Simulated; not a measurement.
Consider C.

```cif
data_structure
_symmetry_space_group_name_H-M 'P 1'
_symmetry_Int_Tables_number 1
_cell_length_a 1.8727
_cell_length_b 1.8727
_cell_length_c 1.8727
_cell_angle_alpha 90.000
_cell_angle_beta 90.000
_cell_angle_gamma 90.000
_cell_volume 6.57
loop_
_atom_site_label
_atom_site_type_symbol
_atom_site_fract_x
_atom_site_fract_y
_atom_site_fract_z
_atom_site_occupancy
C1 C 0.00000 0.00000 0.00000 1
```

Space group Pm-3m; set up as C, simple cubic; a generated structure, not necessarily the stable one; changed on purpose from its base cell (volume × 1.12); computed pressure about −24 GPa in this cell.

Theory: DFT, BLYP, plane waves (420 eV) with PAW, scalar-relativistic.

Question: Predict the valence pseudo-density and electron localisation function between the atoms.

Answer: C–C (1.87 Å): ρ at the midpoint is about 0.77 e/Å³; the ELF peaks at about 0.80 between the atoms.

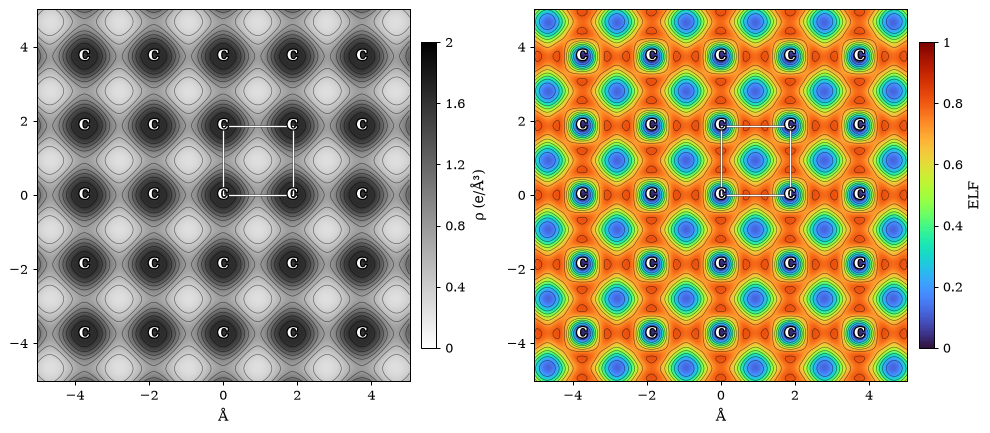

Computed valence pseudo-density and electron localisation function on the (100) plane of the conventional cell, in this order. 

In a PAW calculation such maps are meaningful between the atoms, not at the nuclei.

Time and hardware: the BLYP equation of state behind this took 1.4 s of wall time on 2 threads (processor not recorded). The program was a development build.
